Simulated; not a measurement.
Consider LiPO$_{3}$.

The calculation's input:

```
crystal:
  lattice:
    - [2.3437641455, 1.3531728603, 3.9081524394]
    - [-2.3437641455, 1.3531728603, 3.9081524394]
    - [0.0, -2.7063457206, 3.9081524394]
  atoms:
    - { symbol: Li, position: [0.75, 0.75, 0.75] }
    - { symbol: Li, position: [0.25, 0.25, 0.25] }
    - { symbol: P, position: [0.5, 0.5, 0.5] }
    - { symbol: P, position: [0.0, 0.0, 0.0] }
    - { symbol: O, position: [0.1515600188, 0.3484399812, 0.75] }
    - { symbol: O, position: [0.75, 0.1515600188, 0.3484399812] }
    - { symbol: O, position: [0.3484399812, 0.75, 0.1515600188] }
    - { symbol: O, position: [0.8484399812, 0.6515600188, 0.25] }
    - { symbol: O, position: [0.25, 0.8484399812, 0.6515600188] }
    - { symbol: O, position: [0.6515600188, 0.25, 0.8484399812] }
basis:
  ecutwfc: 420
kpoints:
  mp_grid: { grid: [6, 6, 6] }
hamiltonian:
  xc: pbe
scf:
  occupations: { method: gaussian, width: 0.02 }
output:
  forces: true
  stress: true
  eigenvalues: true
  write_density: true
  write_potential: true
  elf: true
  volumetric_format: npy
relax:
  adjacent_minimum: "off"
  f_tol: 0.01
  max_steps: 80
  cell: { stress_tol: 0.05 }
```

Command:

```sh
dft run input.yaml --threads 1 --pin off --max-ram 2560MiB --backend cpu --events-out ev --progress --plain --runs-dir out
```

Below, planes, directions and counts refer to the conventional cell (a = 4.69 Å, b = 4.69 Å, c = 11.72 Å, α = 90.00°, β = 90.00°, γ = 120.00°).

The fields are those of the relaxed geometry.

Space group R-3c; started from the calcite_167 prototype, which need not be the ambient phase.

These are results of DFT PBE, scalar-relativistic, plane waves, PAW, not measurements.

What will maps of the valence pseudo-density and electron localisation function show?

Answer. Li–O (1.88 Å): the density is about 0.45 e/Å³ at the midpoint; the ELF peaks at about 0.90 in the valence shell of O, 0.6 Å from its nucleus, and falls to about 0.05 next to Li; a closed-shell, largely ionic contact.

Metal or insulator at this level of theory?

Answer. It is gapped, with a Kohn–Sham gap of 3.2 eV on the k-point mesh, an upper bound to the gap of this method.

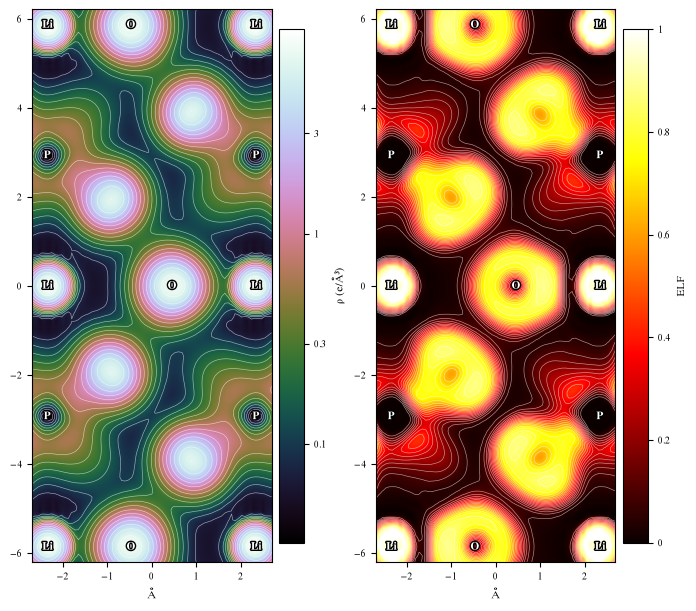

Computed valence pseudo-density and electron localisation function on the (010) plane of the conventional cell, in this order. Atoms just off the plane (O, 0.3 Å away) can leave unmarked features too.

The density is the valence pseudo-density of a PAW calculation; it isn't the true density close to the nuclei.

The PBE cell relaxation behind this (10 atoms in its input) took 26 s on one thread of Intel Xeon at 2.7 GHz, with a peak memory of 0.41 GiB. The host was shared, so the time is rough. The program was a development build.
